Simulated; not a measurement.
**Sb₂Se₃: density, localisation and related maps**

```
Sb Se
1.0
     7.47515    0.00000    0.00000
    -3.73757    6.47367    0.00000
     0.00000    0.00000   19.40114
Sb Se
12 18
Direct
  0.66667 0.33333 0.17450
  0.33333 0.66667 0.50784
  0.00000 0.00000 0.84117
  0.33333 0.66667 0.32550
  0.00000 0.00000 0.65883
  0.66667 0.33333 0.99216
  0.33333 0.66667 0.00784
  0.00000 0.00000 0.34117
  0.66667 0.33333 0.67450
  0.00000 0.00000 0.15883
  0.66667 0.33333 0.49216
  0.33333 0.66667 0.82550
  0.28741 0.28741 0.25000
  0.95407 0.62074 0.58333
  0.62074 0.95407 0.91667
  0.71259 0.00000 0.25000
  0.37926 0.33333 0.58333
  0.04593 0.66667 0.91667
  0.00000 0.71259 0.25000
  0.66667 0.04593 0.58333
  0.33333 0.37926 0.91667
  0.66667 0.62074 0.08333
  0.33333 0.95407 0.41667
  0.00000 0.28741 0.75000
  0.95407 0.33333 0.08333
  0.62074 0.66667 0.41667
  0.28741 0.00000 0.75000
  0.37926 0.04593 0.08333
  0.04593 0.37926 0.41667
  0.71259 0.71259 0.75000
```

Space group R-3c; a cell that goes back to a database of computed crystals (as listed there, or changed since), not necessarily the ambient phase; a generated structure, not necessarily the stable one.

Level of theory: DFT PBE, scalar-relativistic, plane waves, PAW.

The density is the valence pseudo-density of a PAW calculation; it isn't the true density close to the nuclei.

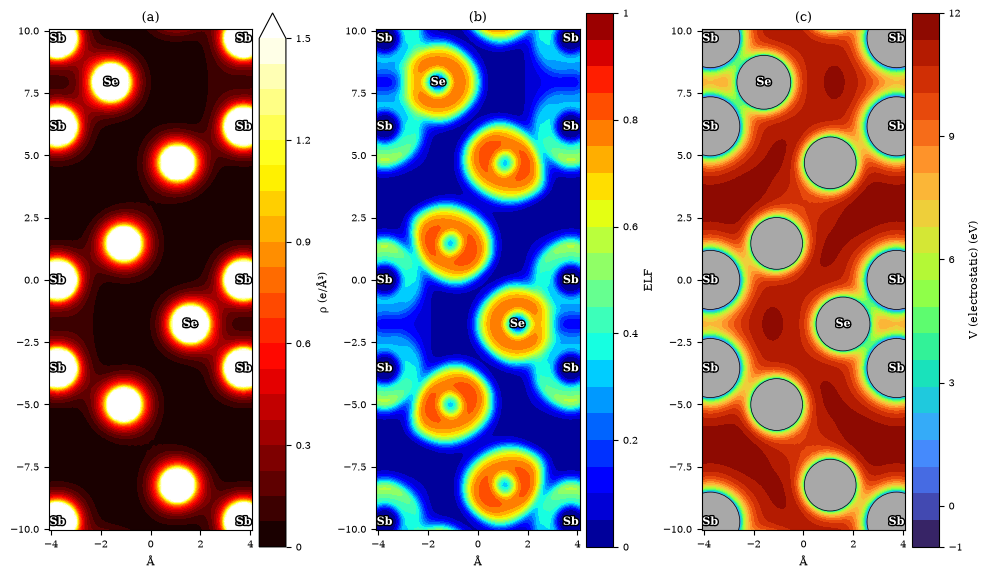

Figure 1. (a) valence electron density; (b) ELF; (c) electrostatic potential energy of an electron on the (010) plane of the conventional cell. Grey discs cover the atomic cores in the potential map.

Q: Describe what can be read from this map.

A:
- Atoms in the plane: Sb and Se.
- Atoms just off the plane (Se, 0.3 Å away) can leave unmarked features too.
- Sb–Se (2.78 Å): ρ is about 0.36 e/Å³ halfway; the ELF is about 0.55 at the midpoint.
- Between the atoms the lowest density in this plane is 0.003 e/Å³.
- Outside the cores the potential energy rises away from the atoms and is highest about 2.5 Å from the nearest atoms; its zero is arbitrary.

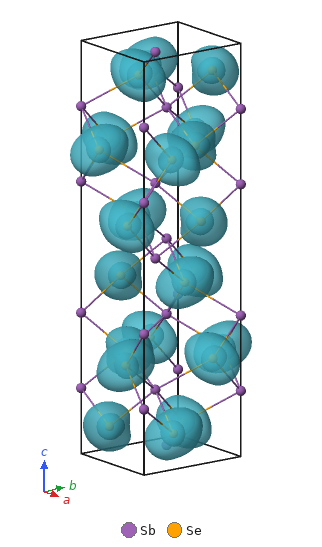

Figure 2. Isosurface of the electron localisation function at 0.7 (cyan), seen slightly off an axis. Core shells and regions of very low density are left out. Sticks mark near contacts.

Q: Where are the electrons localised?

A: At this value the surface marks out 18 regions wrapped around Se (the valence shell of each), counted in one cell of 30 atoms. Any copies at cell faces, edges or corners count once.


 Sb–Se (3.05 Å): the ELF is about 0.40 at the midpoint.

Q: Does the calculation make it a metal, or give it a gap?

A: It is gapped, with a Kohn–Sham gap of 0.28 eV on the k-point mesh (the band edges may lie off the mesh, which would make the gap smaller).

Time and hardware: the PBE cell relaxation behind this (10 atoms in its input) took 3.8 min of wall time on one thread of Intel Xeon 6975P-C (Granite Rapids), with a peak memory of 1 GiB. The command was `dft run input.yaml --threads 1 --pin off --max-ram 2560MiB --backend cpu --events-out ev --progress --plain --runs-dir out`. The host was shared with other jobs. The program was a development build.
